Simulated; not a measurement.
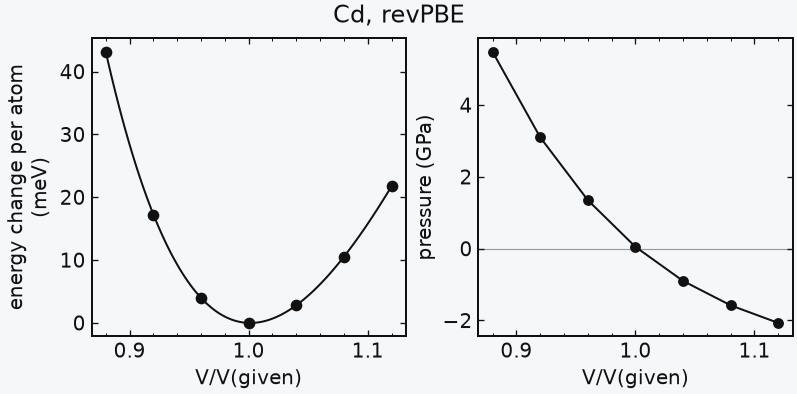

How it was computed, with an electronic-structure code: plane-wave DFT, scalar-relativistic PAW made under PBE with cores redone for the functional, no dispersion; the given relaxed cell is scaled uniformly, energy at zero smearing counts from the unscaled cell, pressure at the given Fermi-Dirac smearing is positive in compression. Level: revPBE, no spin polarisation.

- wave cutoff: 420 eV
- smearing width: 0.1 eV
- k mesh: 8×8×11

Cell as given: a = 5.225 Å, b = 5.225 Å, c = 3.151 Å, α = 90.00°, β = 90.00°, γ = 120.00°; 3 atoms.

Energy change per atom and pressure against V/V(given) for Cd, space group P6/mmm (No. 191).

V(given) is 24.83 Å³/atom.

A third-order Birch–Murnaghan fit gives V0 = 24.86 Å³/atom, B0 = 26.9 GPa. The energy change per atom is 43.13 meV at V/V(given) 0.88 and 21.74 meV at 1.12; the lowest computed point is at V/V(given) 1.00 (0.00 meV). The pressure falls from 5.48 GPa at V/V(given) 0.88 to −2.07 GPa at 1.12, and changes sign near 1.00.

Cost: 7 timed runs behind this (revPBE equation of state; inputs of 3 atoms) needed 3 to 5 s of wall time each (median 3.3 s), on 2 threads (processor not recorded). The program was a development build.
